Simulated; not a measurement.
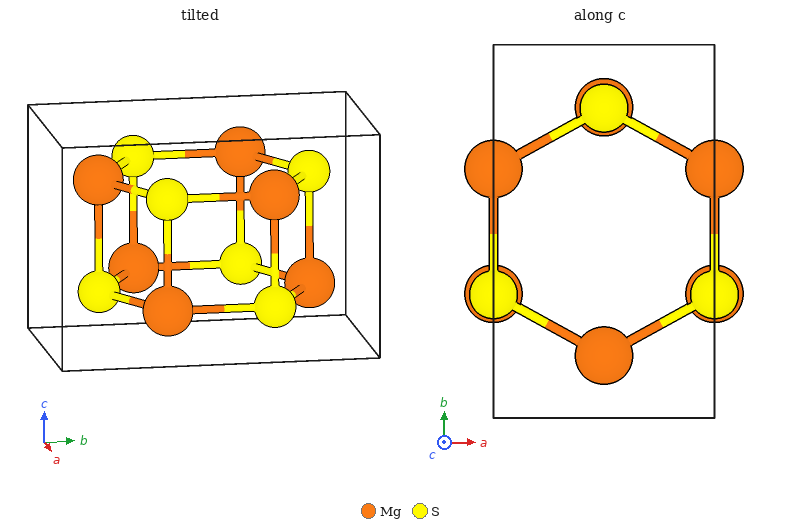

Ball-and-stick representation of a periodic structure, projected slightly off an axis and along the c axis. The conventional unit cell is drawn as a box.

MgS, space group Cmcm (No. 63), a = 4.407 Å, b = 7.440 Å, c = 5.285 Å, α = 90.00°, β = 90.00°, γ = 90.00°. Source of the structure: a structure type filled with these elements by a generator (whether the compound takes this form wasn't checked). The cell was then strained or its atoms displaced on purpose. The program was used for an electronic-structure calculation on it.

This one geometry was computed with an electronic-structure code (DFT, plane waves, PAW) at three levels of theory: r2SCAN, PBE and HSE06. It was relaxed with r2SCAN and then strained.

Q: How does the band gap change with the level of theory?

A: PBE: a gap of 2.92 eV, direct; r2SCAN: a gap of 3.56 eV, direct; HSE06: a gap of 3.92 eV, direct.

Q: Collect the results in a table.

A:
| level | cutoff (eV) | k-mesh of the run's cell | gap (eV) | pressure (GPa) |
| --- | --- | --- | --- | --- |
| r2SCAN | 500 | 12×12×6 | 3.56 | -1.6 |
| PBE | 420 | 12×12×6 | 2.92 | -0.5 |
| HSE06 | 420 | 6×6×4 | 3.92 | -1.7 |

Gaps are taken on the k-mesh, the band path or extra points of each run.

Wall time of the runs with 4 atoms in the input: PBE single point, 9.9 s; r2SCAN single point, 21 s; HSE06 single point, 2.2 min. They ran on 4 threads (processor not recorded). Launch command: `dft run input.yaml --threads 4 --pin off --max-ram 3686MiB --backend cpu --events-out ev --progress --plain --runs-dir out`. Each time covers all that its run computed. The program was a development build.
